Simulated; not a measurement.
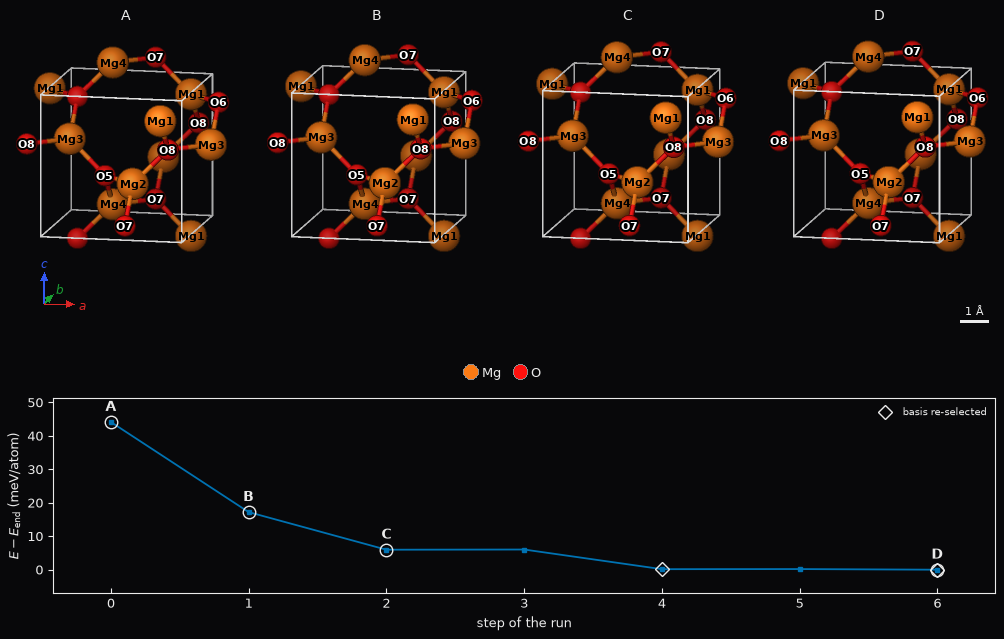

Frames of a relaxation of a crystal of MgO (a generated structure, set up in P4_132) (coarse preliminary run), marked on the history of the run. The picture is a ball-and-stick view of the cell of the calculation, seen slightly off an axis.

Method: DFT PBE, scalar-relativistic, plane waves, PAW. (plane-wave cutoff 420 eV; k-point mesh 4 × 4 × 4; occupations gaussian; smearing width 0.1 eV; no spin polarisation; cell and atoms relaxed; force threshold 0.04 eV/Å; at most 70 steps)

Question: Describe the path.

Answer: Over 4 accepted moves (6 points after the start) the energy falls by 44.2 meV per atom. All forces vanish by symmetry, so only the cell relaxes. Pressure: 8.22 GPa at the start and 0.05 GPa at the end. The SCF was repeated twice at an unchanged geometry on a basis and grid sized afresh for the cell, which shifted the energy by 5.9 meV per atom at most. The atoms keep their places relative to the cell (all moves are under 0.005 Å). The drawn cell changes as follows: a = b = c 5.216 → 5.392 Å (+3.4 %); the volume changes by +10.5 %. Among the contacts that change: Mg1–O6 1.844 → 1.906 Å. The space group stays P4_132 (No. 213). Cost: 32 s on 1 thread of Intel(R) Xeon(R) Platinum 8259CL CPU @ 2.50GHz (Skylake/Cascade Lake), with other jobs on the host, peak memory 0.42 GiB. Energy changes below include the shifts from bases selected anew. From step 0 to 1: volume +4.1 %, energy −26.9 meV per atom. From step 1 to 2: volume +4.9 %, energy −11.2 meV per atom. From step 2 to 6: volume +1.2 %, energy −6.0 meV per atom.
